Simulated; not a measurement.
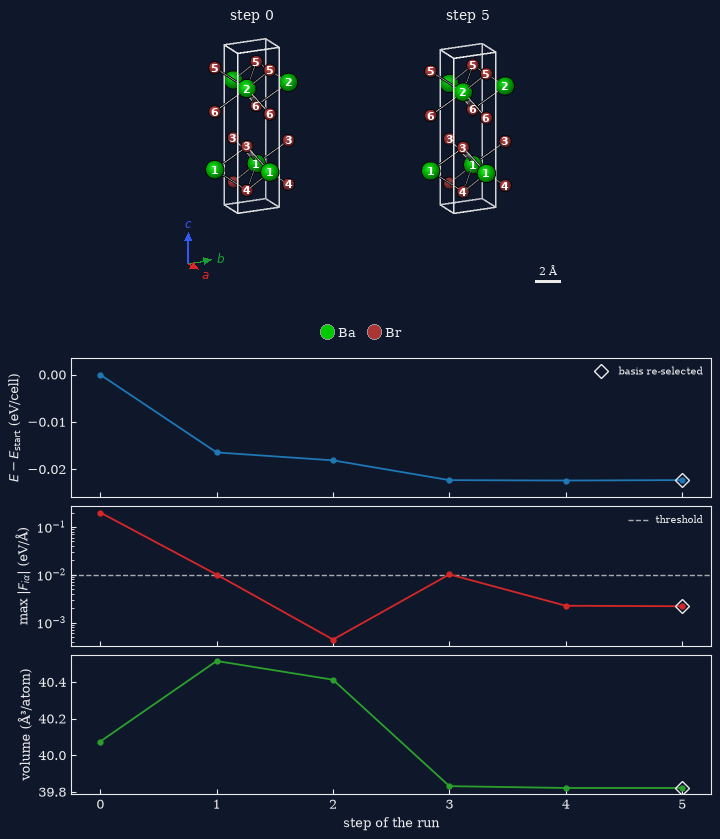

First and last geometry of a relaxation of a crystal of BaBr$_{2}$ (built on the 2H (MoS2) bulk type), with the history of the run. A ball-and-stick model of the cell of the calculation, seen slightly off an axis.

Level of theory: DFT, r2SCAN+rVV10, plane waves, PAW. Settings: plane-wave cutoff 500 eV; k-point mesh 6 × 6 × 2; occupations fermi dirac; smearing width 0.03 eV; no spin polarisation; cell and atoms relaxed; force threshold 0.01 eV/Å; at most 120 steps.

> Did the run converge, and what did it change?

It converged. Over 4 accepted moves (5 points after the start) the energy falls by 22.3 meV per cell of the calculation. Largest force component: 0.2 eV/Å at the start, 0.0022 eV/Å at the end. Pressure: 0.57 GPa at the start and 0.01 GPa at the end. At 1 point the geometry stayed and the basis and grid were re-selected for the new cell (energy shift of 0.1 meV per cell of the calculation at most each time). The largest moves relative to the cell, 0.064 Å, are those of Br3, Br4, Br5 and Br6. Br3 goes along +c. Ba stays in place. The drawn cell changes as follows: a = b 4.617 → 4.674 Å (+1.2 %), c 13.024 → 12.628 Å (−3.0 %); the volume changes by −0.6 %. Some distances before and after: Ba1–Br3 3.212 → 3.244 Å. The space group stays P6_3/mmc (No. 194).

Timing: the r2SCAN+rVV10 relaxation behind this (6 atoms in its input) needed 56 s of wall time on 2 threads of Intel Xeon 6975P-C (Granite Rapids), with a peak memory of 1.4 GiB. The command was `dft run input.yaml --threads 2 --pin off --max-ram 2211MiB --backend cpu --events-out ev --progress --plain --runs-dir out`. The host was shared, and the program was a development build.
